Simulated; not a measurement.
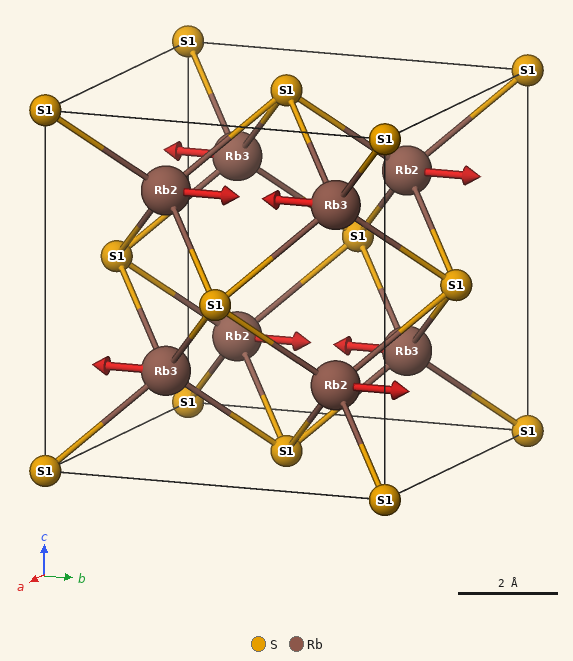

One vibrational mode of a crystal of Rb₂S (a generated structure) at a fixed volume at the zone centre. Displacements are drawn as red arrows; their common scale and sign are arbitrary. The picture is a ball-and-stick view of the conventional cell (4 times the calculation's cell), seen slightly off an axis. Lengths and directions refer to the drawn axes.

These are results of DFT PBEsol, scalar-relativistic, plane waves, PAW, not measurements. Settings: plane-wave cutoff 420 eV; k-point mesh 6 × 6 × 6; occupations fixed; no spin polarisation.

Frequencies are those without the non-analytic (LO–TO) term.

Q: Describe the mode and give its frequency.

A: This is the T₂g mode (triply degenerate; one member of the set is drawn) at 90 cm⁻¹, the lowest optical level, Raman-active by symmetry. The S atoms stay at rest; all motion is along b; atoms of one kind move against one another, with no net shift of their sublattice.

Run time: the PBEsol phonon run behind this took 30 s (wall time) on one thread (processor not recorded). Command: `dft run input.yaml --threads 1 --pin off --max-ram 1228MiB --backend cpu --events-out ev --progress --plain --runs-dir out`. The program was a development build.
